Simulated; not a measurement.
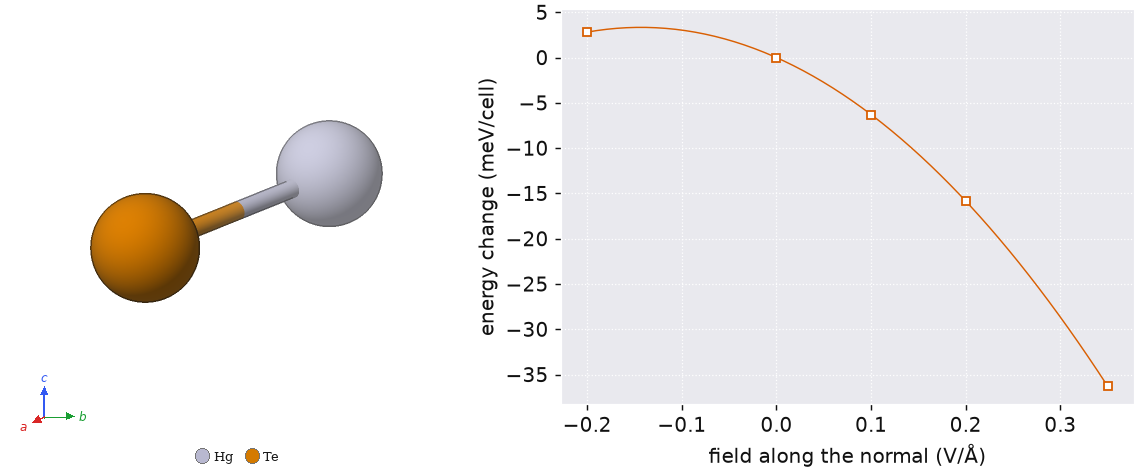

The picture above shows the energy change against field along the normal for HgTe (a slab or sheet, periodic in two directions). The slab (repeated in the plane, vacuum cut away) is drawn beside the plot.

The given structure:
```yaml
crystal:
  lattice:
    - [4.69609, 0.00000, 0.00000]
    - [-2.34804, 4.06693, 0.00000]
    - [0.00000, 0.00000, 28.00000]
  atoms:
    - { symbol: Hg, position: [0.33333, 0.66667, 0.50980] }
    - { symbol: Te, position: [0.66667, 0.33333, 0.49020] }
```

Computed with an electronic-structure code: a free-standing sheet in an external electric field along +c, atoms held, the sheet is isolated along c, plane waves with PAW datasets, Γ-centred k mesh. Level: PBE with D3(BJ), no spin polarisation.

wave cutoff 420 eV; k mesh 12×12×1; occupations Gaussian; smearing width 0.01 eV; cell kind slab; boundary isolated.

What polarisability and permanent dipole follow from the curve?

A parabola through the points at small field, E = −pF − αF²/2, gives a polarisability α of 0.33 e·Å²/V per cell and a dipole p of 0.047 e·Å, which tilts the curve.

Read off the course of the energy change.

It falls from 2.81 meV/cell at field along the normal −0.20 V/Å to −36.28 meV/cell at 0.35 V/Å.

Caveats: a crossing between the sampled k points may be missed; xc potential rough in thin density.

Timing: 4 timed runs behind this (PBE+D3(BJ) single point; inputs of 2 atoms) took 49 to 57 s of wall time each, on one thread of Arm Neoverse V1. Launch command: `dft run input.yaml --threads 1 --pin off --max-ram 2560MiB --backend cpu --events-out ev --progress --plain --runs-dir out`. The hosts were shared, so the times are rough. The program was a development build.
